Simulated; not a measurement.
MoBr$_{3}$

Input

```
crystal:
  lattice:
    - [5.2279612909, 0.0, 0.0]
    - [0.0, 5.2279612909, 0.0]
    - [0.0, 0.0, 5.2279612909]
  atoms:
    - { symbol: Mo, position: [0.0, 0.0, 0.0], spin: 2.4 }
    - { symbol: Br, position: [0.0, 0.0, 0.5] }
    - { symbol: Br, position: [0.0, 0.5, 0.0] }
    - { symbol: Br, position: [0.5, 0.0, 0.0] }
basis:
  ecutwfc: 420
kpoints:
  mp_grid: { grid: [8, 8, 8] }
hamiltonian:
  xc: pbe
scf:
  occupations: { method: gaussian, width: 0.1 }
output:
  forces: true
  stress: true
  eigenvalues: true
  populations: true
  write_density: true
  write_potential: true
  elf: true
  volumetric_format: npy
magnetization:
  spin_polarized: true
relax:
  adjacent_minimum: "off"
  f_tol: 0.01
  max_steps: 80
  cell: { stress_tol: 0.05 }
```

Run with:

```sh
dft run input.yaml --threads 1 --pin off --max-ram 2560MiB --backend cpu --events-out ev --progress --plain --runs-dir out
```

Below, planes, directions and counts refer to the conventional cell (a = 5.23 Å, b = 5.23 Å, c = 5.23 Å, α = 90.00°, β = 90.00°, γ = 90.00°).

The fields are those of the run's last geometry, not of the input's.

Space group Pm-3m; a generated structure, not necessarily the stable one; spin-polarised.

The calculation used DFT PBE, scalar-relativistic, plane waves, PAW.

Core electrons are frozen (PAW), and the valence fields are smoothed inside the atomic spheres.

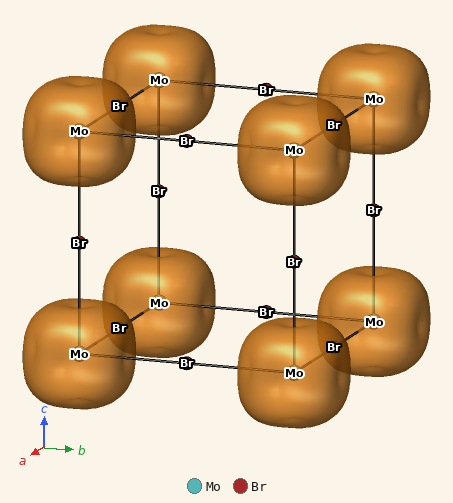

Figure 1. Isosurfaces of the magnetisation density (up minus down) at +0.06 (orange) and −0.06 e/Å³ (purple), seen slightly off an axis. Sticks mark near contacts.

Which atoms carry the moments, and with what signs?

Answer. The largest spin moments sit on Mo: +2.1 μB in one cell of 4 atoms, with smaller moments on Br (up to +0.06 μB): parallel main moments, as the calculation's own cell holds one site of this kind. The cell of the calculation (4 atoms) carries 3.0 μB of net spin moment. Only one sign reaches the isovalue.

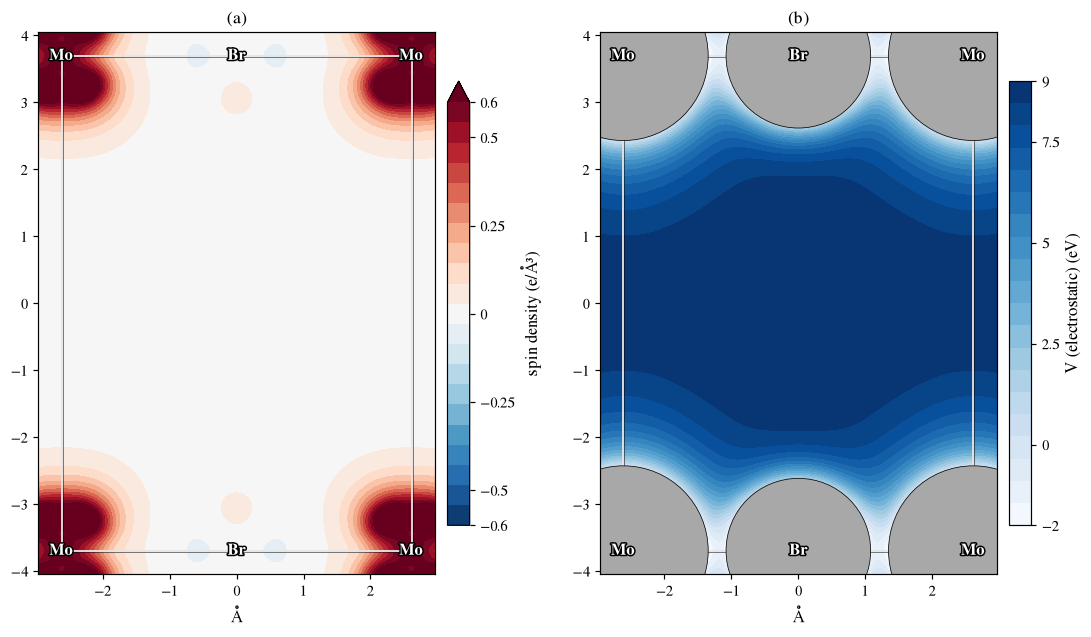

Figure 2. (a) spin density (up minus down); (b) electrostatic potential energy of an electron on the (011) plane of the conventional cell. Grey discs cover the atomic cores in the potential map.

What does the map show?

Answer.
- Atoms in the plane: Mo and Br.
- Outside the cores the potential energy rises away from the atoms and is highest about 3.3 Å from the nearest atoms; its zero is arbitrary.

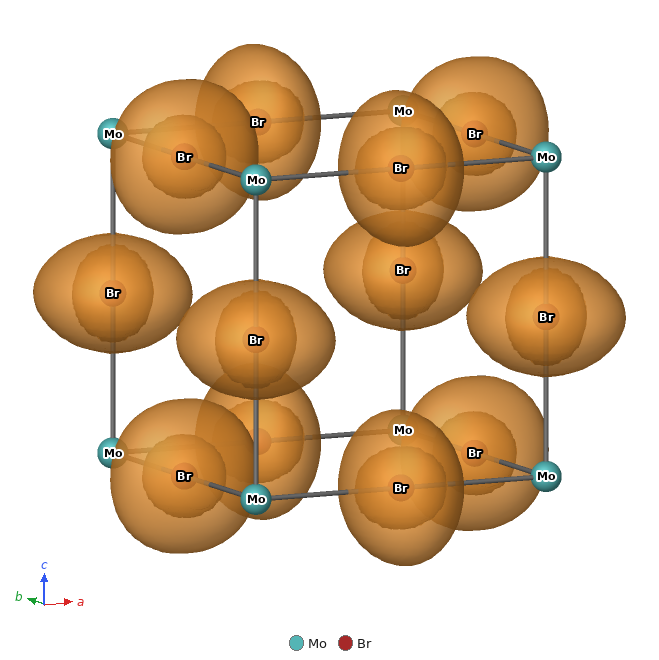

Figure 3. Isosurface of the ELF at 0.8 (orange), seen slightly off an axis. Core shells and regions of very low density are left out. Sticks mark near contacts.

What do the ELF domains correspond to?

Answer. The surface consists of three regions wrapped around Br (the valence shell of each), counted in one cell of 4 atoms. Regions shared between cells count once. Profiles from the grid: Mo–Br (2.61 Å): the ELF is about 0.35 at the midpoint.

Does the calculation give a band gap?

Answer. It has no gap at the Fermi level in this calculation; for some compounds with open d or f shells that is a failure of the functional, or of the magnetic order tried, and not a property.

A run of the PBE cell relaxation behind this (4 atoms in its input) took 10 s on one thread of AMD EPYC 9R45 (Zen 5), with a peak memory of 0.55 GiB. The host was shared, and the program was a development build.
